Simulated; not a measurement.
```xyz
7
Lattice="4.1672 0.0000 0.0000 0.0000 4.1672 0.0000 0.0000 0.0000 4.1672" Properties=species:S:1:pos:R:3 pbc="T T T"
Gd    0.0000    0.0000    0.0000
B     0.8324    2.0836    2.0836
B     3.3348    2.0836    2.0836
B     2.0836    2.0836    0.8324
B     2.0836    2.0836    3.3348
B     2.0836    0.8324    2.0836
B     2.0836    3.3348    2.0836
```

Space group Pm-3m; started from the CaB6 prototype; changed on purpose from its base cell (volume × 1.040); computed pressure about −6 GPa in this cell; spin-polarised.

Method: DFT PBE, scalar-relativistic, plane waves, PAW.

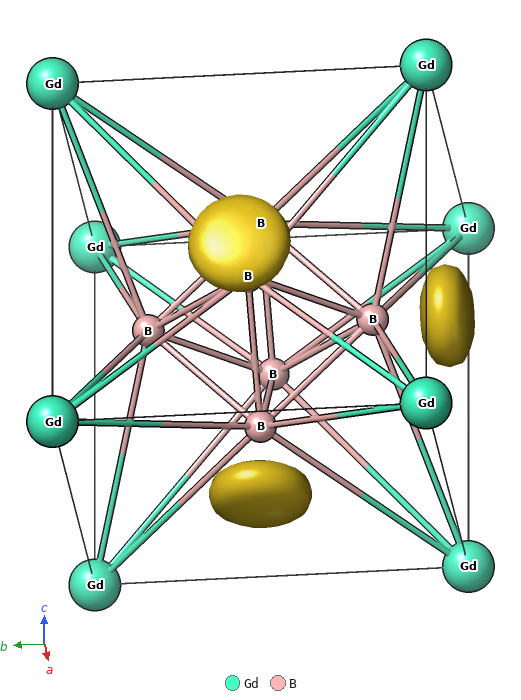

GdB6. Isosurface of the electron localisation function at 0.85 (yellow), seen at an oblique angle. Only the valence region is drawn (cores and ρ < 0.01 e/Å³ removed). Sticks mark near contacts.

> Identify the bonds, lone pairs and shells in this picture.

The ELF exceeds this value in three regions between bonded B–B atoms, counted in one cell of 7 atoms. Regions shared between cells count once.

Values along the shortest contacts:
B–B (1.66 Å): the ELF peaks at about 0.95 between the atoms. Gd–B (3.06 Å): the ELF peaks at about 0.55 in the valence shell of B, 0.8 Å from its nucleus, and drops to about 0.05 between the two atoms: no shared electron pair shows on this line.

> Which magnetic arrangement did the calculation end in?

Parallel moments, as they must be, since the calculation's own cell holds one magnetic site; site moments Gd: +6.8 μB in one cell of 7 atoms.

The PBE relaxation behind this (7 atoms in its input) took 4.7 s (wall time) on 4 threads of Intel Xeon 6975P-C (Granite Rapids), with a peak memory of 0.52 GiB. The command was `dft run input.yaml --threads 4 --pin off --max-ram 8192MiB --backend cpu --events-out ev --progress --plain --runs-dir out`. The host was shared, so the time is rough. The program was a development build.
